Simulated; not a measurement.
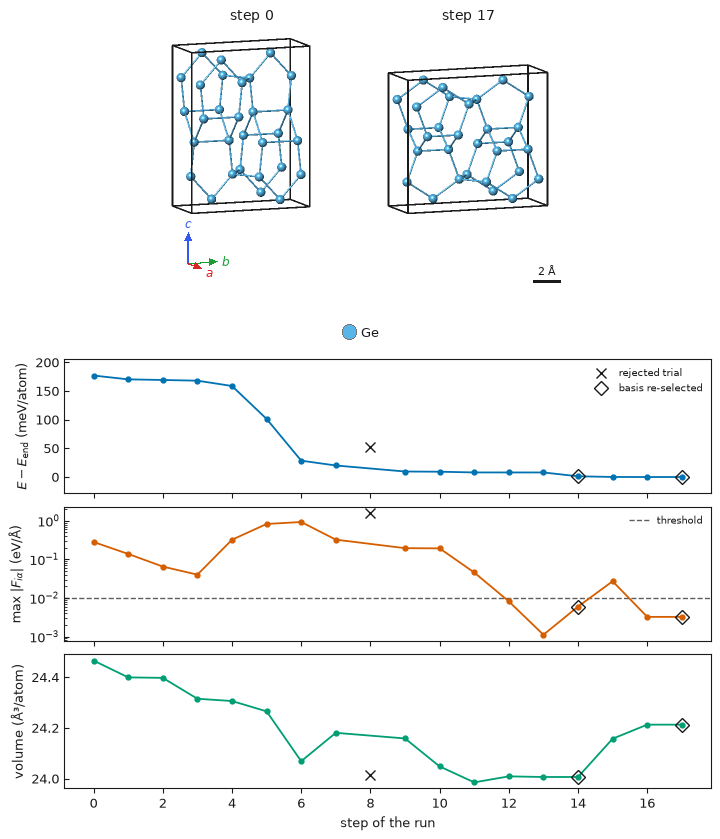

First and last geometry of a relaxation of a crystal of Ge (a generated structure, set up in Cmme), with the history of the run. A ball-and-stick model of the conventional cell (2 times the calculation's cell), seen slightly off an axis. Lengths and directions refer to the drawn axes.

Theory: DFT PBE, scalar-relativistic, plane waves, PAW.

The input:
```yaml
crystal:
  lattice:
    - [2.0557212519, -4.8071286102, 0.0]
    - [2.0557212519, 4.8071286102, 0.0]
    - [0.0, 0.0, 12.3788022625]
  atoms:
    - { symbol: Ge, position: [0.25, 0.75, 0.0549432617] }
    - { symbol: Ge, position: [0.75, 0.25, 0.9450567383] }
    - { symbol: Ge, position: [0.5728706739, 0.4271293261, 0.7961818542] }
    - { symbol: Ge, position: [0.4271293261, 0.5728706739, 0.2038181458] }
    - { symbol: Ge, position: [0.9271293261, 0.0728706739, 0.7961818542] }
    - { symbol: Ge, position: [0.0728706739, 0.9271293261, 0.2038181458] }
    - { symbol: Ge, position: [0.1015858575, 0.8984141425, 0.4159512791] }
    - { symbol: Ge, position: [0.8984141425, 0.1015858575, 0.5840487209] }
    - { symbol: Ge, position: [0.3984141425, 0.6015858575, 0.4159512791] }
    - { symbol: Ge, position: [0.6015858575, 0.3984141425, 0.5840487209] }
basis:
  ecutwfc: 420
kpoints:
  mp_grid: { grid: [10, 10, 4] }
hamiltonian:
  xc: pbe
scf:
  occupations: { method: gaussian, width: 0.1 }
output:
  forces: true
  stress: true
  eigenvalues: true
  write_density: true
  write_potential: true
  elf: true
  volumetric_format: npy
relax:
  adjacent_minimum: "off"
  f_tol: 0.01
  max_steps: 80
  cell: { stress_tol: 0.05 }
```

Launched with:
```bash
dft run input.yaml --threads 1 --pin off --max-ram 2560MiB --backend cpu --events-out ev --progress --plain --runs-dir out
```

Question: Did the run converge, and what did it change?

Answer: It converged. Over 14 accepted moves (17 points after the start) the energy falls by 177 meV per atom. The largest force component goes from 0.28 to 0.0032 eV/Å. The pressure goes from 0.14 to 0.00 GPa. The line search rejected the trial step at point 8 of the run, counted from 0. At 2 points the geometry stayed and the basis and grid were re-selected for the new cell (energy shift of 6.7 meV per atom at most each time). The largest moves relative to the cell, 0.46 Å, are those of Ge7, Ge8, Ge9 and Ge10. Ge7 goes along [0 −2 1]. The drawn cell changes as follows: a 4.111 → 4.145 Å (+0.8 %), b 9.614 → 11.388 Å (+18.4 %), c 12.379 → 10.260 Å (−17.1 %); the volume changes by −1.0 %. Some distances before and after: Ge7–Ge10 2.925 → 2.501 Å, Ge7–Ge9 2.854 → 2.515 Å, Ge3–Ge10 2.640 → 2.497 Å, Ge1–Ge2 2.465 → 2.509 Å. Among the angles between lasting bonds that change: Ge2–Ge3–Ge10 131.3° → 102.4°, Ge3–Ge2–Ge5 85.5° → 114.0°, Ge10–Ge7–Ge10 89.3° → 111.9°. The space group stays Cmme (No. 67).

```json
{"step": "0", "E − E(0), meV/atom": "0.00", "largest force component, eV/Å": "0.2823", "pressure, GPa": "0.14", "volume, Å³/atom": "24.466", "note": ""}
{"step": "1", "E − E(0), meV/atom": "-6.67", "largest force component, eV/Å": "0.1386", "pressure, GPa": "-0.27", "volume, Å³/atom": "24.400", "note": ""}
{"step": "2", "E − E(0), meV/atom": "-7.76", "largest force component, eV/Å": "0.0652", "pressure, GPa": "-0.15", "volume, Å³/atom": "24.398", "note": ""}
{"step": "3", "E − E(0), meV/atom": "-8.98", "largest force component, eV/Å": "0.0402", "pressure, GPa": "0.18", "volume, Å³/atom": "24.315", "note": ""}
{"step": "4", "E − E(0), meV/atom": "-18.26", "largest force component, eV/Å": "0.3231", "pressure, GPa": "0.55", "volume, Å³/atom": "24.306", "note": ""}
{"step": "5", "E − E(0), meV/atom": "-75.72", "largest force component, eV/Å": "0.8278", "pressure, GPa": "0.42", "volume, Å³/atom": "24.266", "note": ""}
{"step": "6", "E − E(0), meV/atom": "-148.63", "largest force component, eV/Å": "0.9299", "pressure, GPa": "0.47", "volume, Å³/atom": "24.069", "note": ""}
{"step": "7", "E − E(0), meV/atom": "-157.02", "largest force component, eV/Å": "0.3248", "pressure, GPa": "-1.01", "volume, Å³/atom": "24.181", "note": ""}
{"step": "8", "E − E(0), meV/atom": "-124.64", "largest force component, eV/Å": "1.5928", "pressure, GPa": "1.41", "volume, Å³/atom": "24.014", "note": "rejected"}
{"step": "9", "E − E(0), meV/atom": "-167.53", "largest force component, eV/Å": "0.1953", "pressure, GPa": "-0.68", "volume, Å³/atom": "24.159", "note": ""}
{"step": "10", "E − E(0), meV/atom": "-167.91", "largest force component, eV/Å": "0.1932", "pressure, GPa": "0.07", "volume, Å³/atom": "24.049", "note": ""}
{"step": "11", "E − E(0), meV/atom": "-169.15", "largest force component, eV/Å": "0.0458", "pressure, GPa": "0.06", "volume, Å³/atom": "23.986", "note": ""}
{"step": "12", "E − E(0), meV/atom": "-169.19", "largest force component, eV/Å": "0.0082", "pressure, GPa": "0.00", "volume, Å³/atom": "24.009", "note": ""}
{"step": "13", "E − E(0), meV/atom": "-169.20", "largest force component, eV/Å": "0.0011", "pressure, GPa": "0.00", "volume, Å³/atom": "24.007", "note": ""}
{"step": "14", "E − E(0), meV/atom": "-175.88", "largest force component, eV/Å": "0.0060", "pressure, GPa": "0.49", "volume, Å³/atom": "24.007", "note": "same geometry, new basis"}
{"step": "15", "E − E(0), meV/atom": "-177.06", "largest force component, eV/Å": "0.0271", "pressure, GPa": "0.13", "volume, Å³/atom": "24.158", "note": ""}
{"step": "16", "E − E(0), meV/atom": "-177.16", "largest force component, eV/Å": "0.0032", "pressure, GPa": "0.00", "volume, Å³/atom": "24.213", "note": ""}
{"step": "17", "E − E(0), meV/atom": "-177.19", "largest force component, eV/Å": "0.0032", "pressure, GPa": "0.00", "volume, Å³/atom": "24.213", "note": "same geometry, new basis"}
```

Time and hardware: the PBE cell relaxation behind this (10 atoms in its input) took 41 min on one thread of Arm Neoverse V1, with a peak memory of 1.4 GiB. The host was shared, and the program was a development build.
